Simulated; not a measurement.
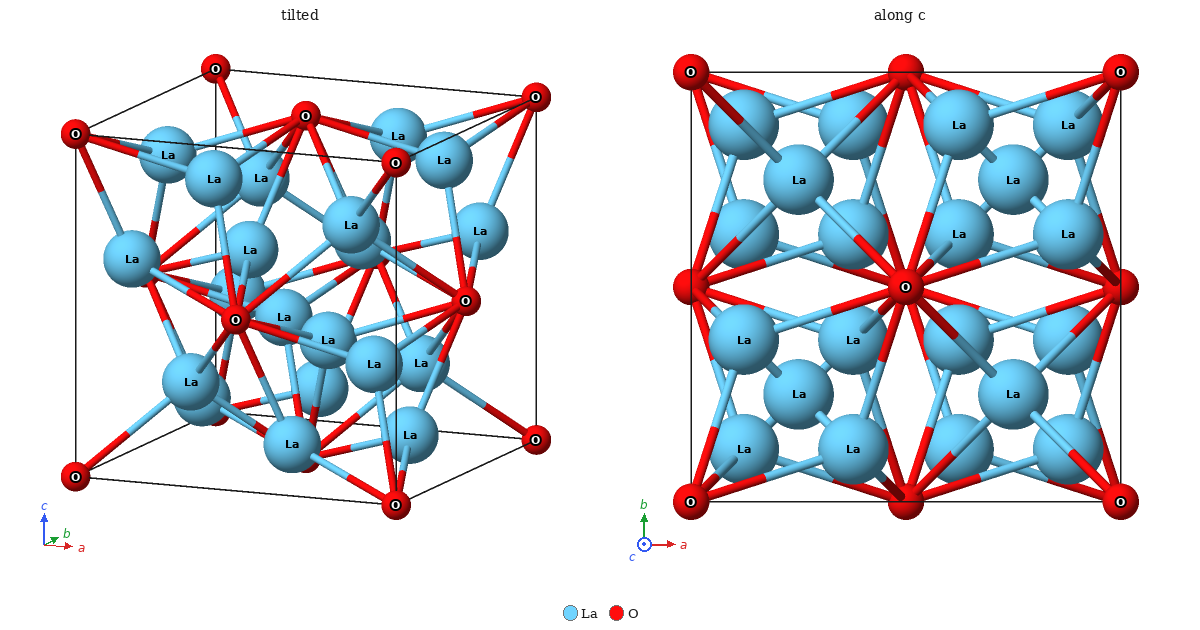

We look at a ball-and-stick model of the crystal slightly off an axis and along the c axis. The lines enclose the conventional unit cell; boundary atoms appear with their images. Cell: a = 9.24 Å, b = 9.24 Å, c = 9.24 Å, α = 90.00°, β = 90.00°, γ = 90.00°.

The structure comes from a structure type filled with these elements by a generator (whether the compound takes this form wasn't checked). Earlier steps of the study, as a rule a relaxation of our own, may have changed the cell and positions, so they can lie some per cent off the listed ones. It was run through an electronic-structure code as a DFT input.

Q: In words:

A: The structure is one of La5O. The structure has F-43m (No. 216) symmetry and a face-centred cubic lattice. The cell has 24 atoms, namely 20 La, 4 O. O is linked to 16 La at about 3.8 to 4.0 Å. The bonds build a three-dimensional framework.

Setup: DFT PBE, scalar-relativistic, plane waves, PAW; a cutoff energy of 420 eV, k-points about 0.15 Å⁻¹ apart, Gaussian smearing of 0.1 eV, no spin polarisation.

Q: Classify it as metallic or gapped, with the value.

A: No gap: in this calculation bands cross the Fermi level.

Q: State the Bader charges by element.

A: La +0.17 to +0.47 e; O -1.17 e.

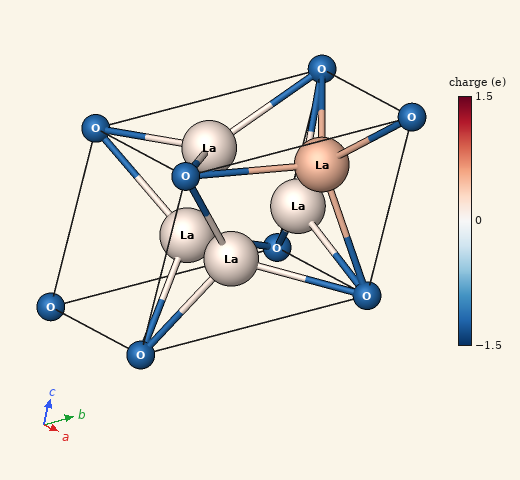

The atoms coloured by those charges. The run's cell of 6 atoms is drawn, so axes and origin can differ from the first picture.

Q: Is this the optimised geometry for these settings?

A: Yes. The largest force is 0.01 eV/Å. The pressure is 0.0 GPa, close to zero.

Time and hardware: the PBE single point behind this (6 atoms in its input) took 3.8 min of wall time on one thread of Intel Xeon at 2.5 GHz (Skylake/Cascade Lake), with a peak memory of 0.75 GiB. Command: `dft run input.yaml --threads 1 --pin off --max-ram 2560MiB --backend cpu --events-out ev --progress --plain --runs-dir out`. The host was shared, so the time is rough. The program was a development build.
